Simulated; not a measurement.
System: antifluorite-type Na2S, space group Fm-3m (No. 225), 3 atoms in the primitive cell, relaxed with r2SCAN; unstrained, cubic a = 6.511 Å. All lengths are scaled by the strain listed; symmetry fixes the atoms. Points keep the names and reduced coordinates of the unstrained primitive cell. Method: PBE, built-in PAW set, no spin polarisation, no spin-orbit coupling, 8×8×8 k mesh, 420 eV cutoff, Fermi-Dirac smearing of 0.02 eV.

At 0 % the lowest conduction levels at the points plotted lie 2.53 eV (Γ), 3.85 eV (X), 4.56 eV (U) and 4.83 eV (W) above the valence top at Γ.

How does each level move from −4.95 % to +4 %?

Answer. Γ falls by 0.92 eV, X falls by 0.12 eV, U falls by 0.26 eV and W falls by 0.30 eV. Straight lines through the points have slopes of −103 at Γ, −13 at X, −30 at U and −33 at W (meV for each 1 % of strain). The lowest is the one at Γ, over the whole range, so among these points the gap stays direct.

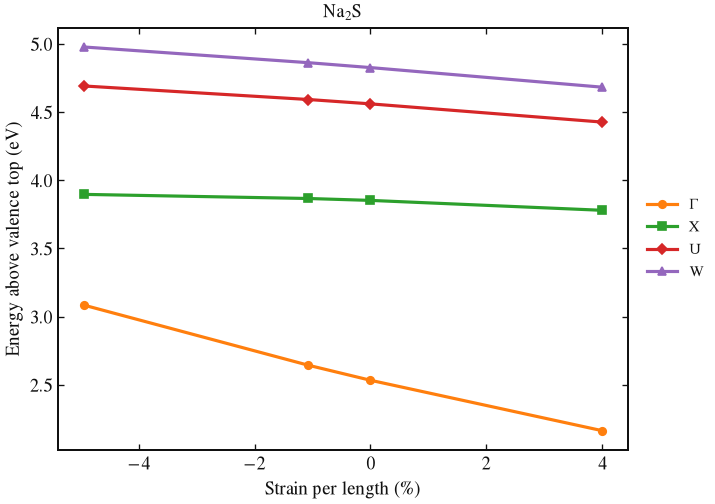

Lowest conduction level at each named k point, counted from the valence-band top at Γ. The names follow the standardised cell of this lattice; in reduced coordinates of the cell that was run, X is (0.5, 0, 0.5), U is (0.625, 0.25, 0.625) and W is (0.5, 0.25, 0.75).

| strain | Γ (eV) | X (eV) | U (eV) | W (eV) |
| --- | --- | --- | --- | --- |
| −4.95 % | 3.08 | 3.90 | 4.69 | 4.98 |
| −1.07 % | 2.64 | 3.87 | 4.59 | 4.86 |
| 0 % | 2.53 | 3.85 | 4.56 | 4.83 |
| +4 % | 2.16 | 3.78 | 4.43 | 4.68 |

LDA, GGA and most meta-GGA functionals understate gaps. The cell was built by a generator and needn't be a form met in nature.

Cost: 4 timed runs behind this (PBE single point; inputs of 3 atoms) needed 0.65 to 2.5 s of wall time each, on 2 to 4 threads of Arm Neoverse N1 (where recorded). Some hosts were shared, and the program was a development build.
